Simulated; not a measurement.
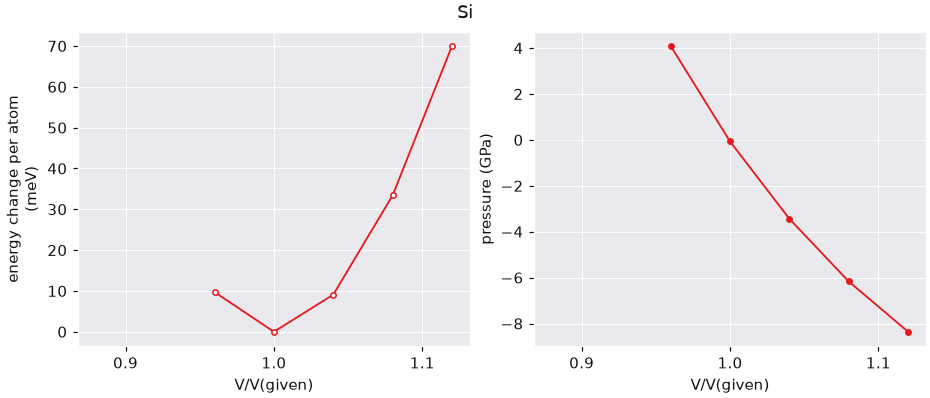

The picture above shows the energy change per atom and pressure against V/V(given) for Si, space group Fd-3m (No. 227).

Cell as given: a = 3.843 Å, b = 3.843 Å, c = 3.843 Å, α = 60.00°, β = 60.00°, γ = 60.00°; 2 atoms.

Computed with an electronic-structure code: plane-wave DFT, scalar-relativistic PAW made under PBE with cores redone for the functional, no dispersion; the given relaxed cell is scaled uniformly, energy at zero smearing counts from the unscaled cell, pressure at the given Fermi-Dirac smearing is positive in compression. Level: PBEsol, no spin polarisation.

wave cutoff 420 eV; smearing width 0.05 eV; k mesh 9×9×9.

V(given) is 20.07 Å³/atom.

The points at V/V(given) 0.88 and 0.92 are left out of the plot. What values does the calculation give there?

```json
{"V/V(given)": "0.88", "energy change per atom (meV)": "104", "pressure (GPa)": "15.52"}
{"V/V(given)": "0.92", "energy change per atom (meV)": "43", "pressure (GPa)": "9.22"}
```

Cost: 7 timed runs behind this (PBEsol equation of state; inputs of 2 atoms) took 0.92 to 1.3 s of wall time each (median 1.1 s), on one thread (processor not recorded). The program was a development build.
